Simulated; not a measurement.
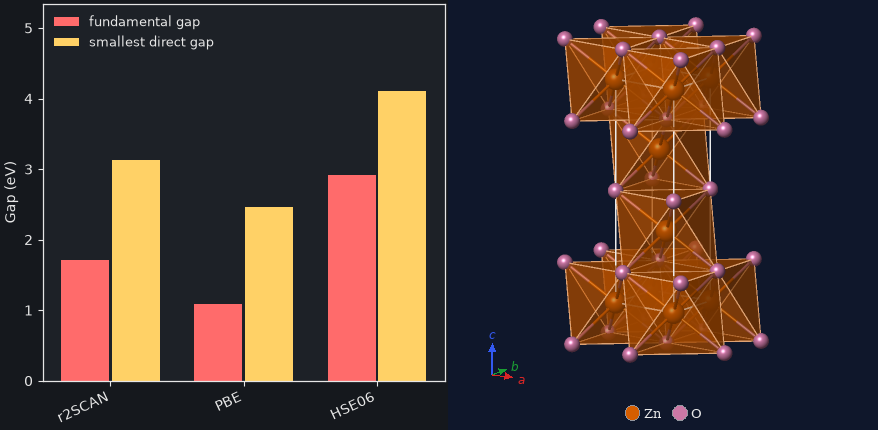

Gaps of ZnO, space group R-3m, 2 atoms in the cell, rocksalt type, shear (111) strain −3.4%, at several levels of theory on one cell (plane waves and PAW; edges over the mesh and the special points).

Q: How does the gap depend on the level, and does its kind change?

A: In rising order: PBE 1.09 eV, r2SCAN 1.72 eV and HSE06 2.92 eV. It is indirect at every level.

Time and hardware: 3 timed runs behind this (inputs of 2 atoms) took 1.2 to 42 s of wall time each, on 4 threads (processor not recorded). The program was a development build.
